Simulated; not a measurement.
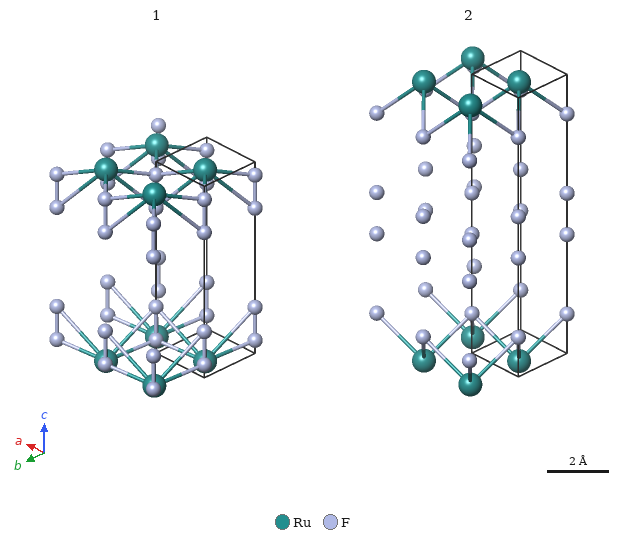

Two geometries of solid RuF$_{4}$ (a generated structure, set up in P-6m2) (coarse preliminary run), drawn at one scale. One is the start of a relaxation, the other its converged end. Style: ball-and-stick. Shown: the cell of the calculation, repeated 2 × 2 × 1 with one cell outlined, from a free direction.

The calculation used DFT PBE, scalar-relativistic, plane waves, PAW. Settings: plane-wave cutoff 420 eV; k-point mesh 6 × 6 × 4; occupations gaussian; smearing width 0.1 eV; collinear spin; cell and atoms relaxed; force threshold 0.04 eV/Å; at most 70 steps.

Which geometry has the lower energy?

Structure 2 is the relaxed one. The largest moves relative to the cell, 1.77 Å, are those of F atoms. Ru stays in place. The volume changes by +34.4 %, with a = b 3.260 → 3.130 Å (−4.0 %), c 6.576 → 9.583 Å (+45.7 %). Some distances before and after: F–Ru 2.462 → 4.465 Å, F–F 3.403 → 1.417 Å, F–F 0.902 → 2.713 Å, F–F 1.136 → 2.726 Å. Near contacts open, among them: F–F (0.90 → 2.71 Å), F–F (1.14 → 2.73 Å), F–Ru (2.46 → 4.47 Å). Bond angles that change, for instance: Ru–F–Ru 114.7° → 87.7°, F–Ru–F 114.7° → 87.7°, F–Ru–F 121.8° → 132.9°. The space group stays P-6m2 (No. 187). Over 20 accepted moves (24 points after the start) the energy falls by 11831 meV per atom. The largest force component goes from 83 to 0.019 eV/Å. The pressure goes from 265.92 to 0.05 GPa. At 4 points the geometry stayed and the basis and grid were re-selected for the new cell (energy shift of 91.3 meV per atom at most each time). The run may lie on a higher electronic state than the lowest, so the end point isn't shown to be the ground-state structure.

Limits of the set-up: without a dispersion correction the spacing of layers or molecules that only dispersion holds together is unreliable.

Time and hardware: the PBE cell relaxation behind this (5 atoms in its input) took 4.2 min (wall time) on one thread of Arm Neoverse V2, with a peak memory of 0.38 GiB. Launch command: `dft run input.yaml --threads 1 --pin off --max-ram 2560MiB --backend cpu --events-out ev --progress --plain --runs-dir out`. The host was shared with other jobs. The program was a development build.
